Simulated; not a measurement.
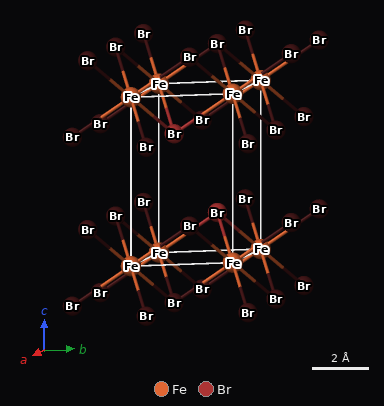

The crystal in a ball-and-stick representation, seen slightly off an axis. The outline marks the conventional unit cell. Every bond is drawn to its end, so some atoms lie outside the box, in fainter colours. Cell: a = 3.80 Å, b = 3.80 Å, c = 6.16 Å, α = 90.00°, β = 90.00°, γ = 120.00°.

The model is a generated cell, made by putting these elements into a known structure type (the compound may or may not exist in this form); its atoms and cell weren't optimised. It went into a calculation with the program.

Describe the arrangement of the atoms.

The formula is FeBr₂. The lattice is primitive hexagonal and the space group P-3m1 (No. 164). Its structure type: cadmium iodide (CdI₂, 1T) type. The cell holds 3 atoms (1 Fe, 2 Br), Z = 1. About every Fe there are six Br in an octahedral arrangement at about 2.7 Å. Around each Br lie three Fe in a trigonal pyramidal arrangement at about 2.7 Å. The contacts within bonding distance build FeBr2 layers parallel to (001).

Theory: DFT, PAW plane waves, r2SCAN. Numerical settings: plane waves to 500 eV, an 8×8×4 k-point grid, Methfessel-Paxton smearing of 0.048 eV, no spin polarisation (a spin-restricted run, not always the ground state).

Classify it as metallic or gapped, with the value.

A semiconductor at this level, with a gap of 1.39 eV on the k-mesh.

How are the electrons shared out in a Bader analysis?

Fe +0.98 e; Br -0.49 e.

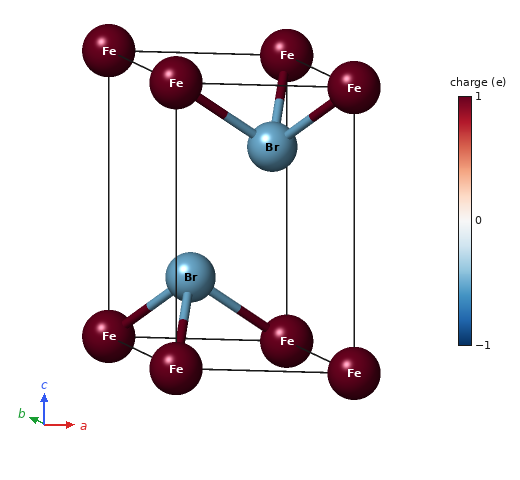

The atoms coloured by those charges. The run's cell of 3 atoms is drawn.

Can this geometry be taken as optimised?

No. The largest force is 1.71 eV/Å, on Br. The pressure is -9.2 GPa, so the cell would contract.

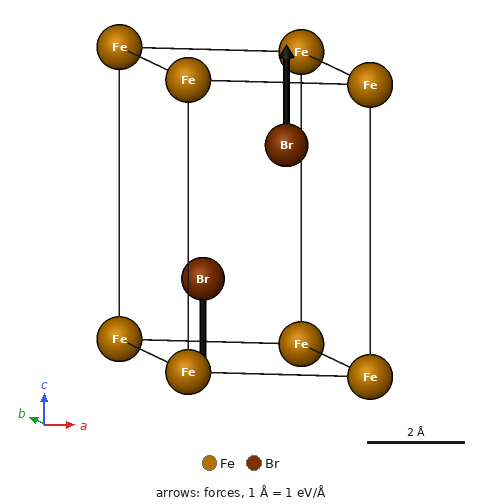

The forces as arrows. The run's cell of 3 atoms is drawn.

The run behind this (3 atoms in its input) took 34 s of wall time on one thread (processor not recorded). The program was a development build.
